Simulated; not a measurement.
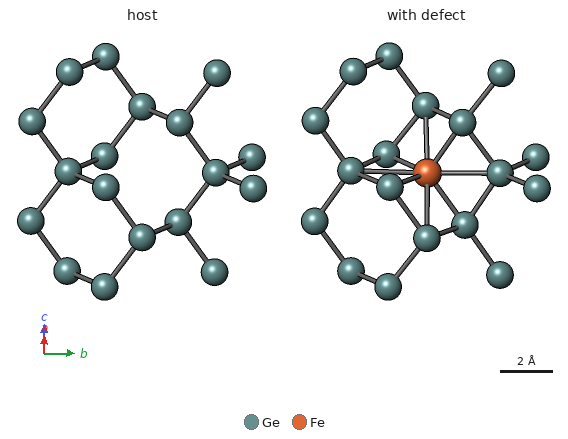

Left: perfect Ge. Right: the same region with one point defect, after relaxing the atoms in a supercell of 64 sites. The picture is a ball-and-stick view of the atoms within 6.0 Å of one point, in a slice 4.2 Å thick across the line of sight, seen from a free direction.

The calculation used DFT, PBEsol, PAW, plane waves. Settings: plane-wave cutoff 420 eV; k-point mesh 1 × 1 × 1; mesh shifted by (0.25, 0.25, 0.25); collinear spin. Fermi-Dirac smearing of 0.01 eV. A uniform background neutralises the charged cell. The axes drawn are those of the host's conventional cell.

Question: Which defect is it?

Answer: An extra iron atom is put between the host's atoms (an interstitial).

The charge state of the cell is +1.

Question: How does the lattice respond?

Answer: The Fe atom starts at a place that has, in the undisturbed host, about 10 Ge at 2.45 to 2.84 Å around it and ends with 9 Ge at 2.47 to 2.95 Å. Of the host's atoms, a germanium atom moves furthest from its site, by 0.15 Å. The Fe atom itself moves about 0.12 Å from where it was put, the exact value depending on how a shift of the host is counted. The cell's net moment is 3.00 μB.

Limits of the set-up: the cell is charged, on a uniform background, and energies carry no finite-size correction.

The run behind this (65 atoms in its input, 2 SCF iterations) needed 23 s on one NVIDIA GB300 GPU, with 8 threads of Arm Neoverse V2. Command: `dft run in.yaml --threads 8 --pin off --max-ram 118750MiB --runs-dir r --events-out ev --progress --plain --backend cuda --devices 0,`. The machine was shared, and the program was a development build.
